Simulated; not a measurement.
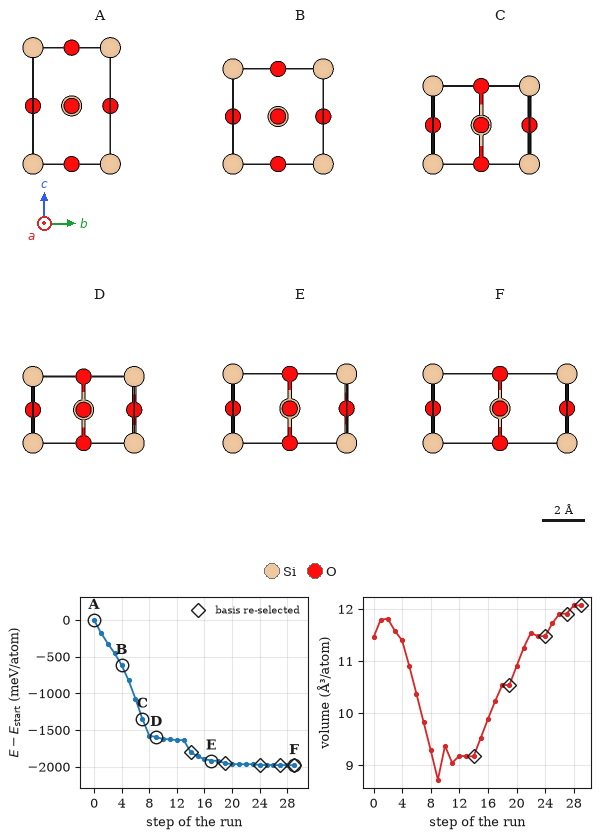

Frames of a relaxation of solid SiO₂ (a generated structure, set up in Immm) (coarse preliminary run), marked on the history of the run. A ball-and-stick model of the conventional cell (2 times the calculation's cell), seen along the a axis. Lengths and directions refer to the drawn axes.

Computed with DFT PBE, scalar-relativistic, plane waves, PAW. Set-up: plane-wave cutoff 420 eV; k-point mesh 8 × 8 × 8; occupations gaussian; smearing width 0.1 eV; no spin polarisation; cell and atoms relaxed; force threshold 0.04 eV/Å; at most 70 steps.

Describe the path.

Answer. The energy falls by 1978 meV per atom in 24 accepted moves (29 points after the start). All forces vanish by symmetry, so only the cell relaxes. Pressure: 22.84 GPa at the start and 0.06 GPa at the end. The SCF was repeated 5 times at an unchanged geometry on a basis and grid sized afresh for the cell, which shifted the energy by 161 meV per atom at most. The atoms keep their places relative to the cell (all moves are under 0.005 Å). The drawn cell changes as follows: a 3.268 → 3.343 Å (+2.3 %), b 3.739 → 6.479 Å (+73.3 %), c 5.625 → 3.343 Å (−40.6 %); the volume changes by +5.3 %. Among the contacts that change: O–Si 2.812 → 1.672 Å, O–Si 1.634 → 1.672 Å. New near contacts form: O–Si (2.81 → 1.67 Å). The space group (tolerance 0.01 Å) goes from Immm (No. 71) to I4/mmm (No. 139). The run took 2.9 min on 1 thread of AMD EPYC (Zen 3) (shared host), peak memory 0.36 GiB. Energy changes below include the shifts from bases selected anew. From step 0 to 4: volume −0.5 %, energy −614 meV per atom. From step 4 to 7: volume −13.7 %, energy −730 meV per atom. From step 7 to 9: volume −11.3 %, energy −250 meV per atom. From step 9 to 17: volume +17.2 %, energy −320 meV per atom. From step 17 to 29: volume +18.0 %, energy −63.6 meV per atom.
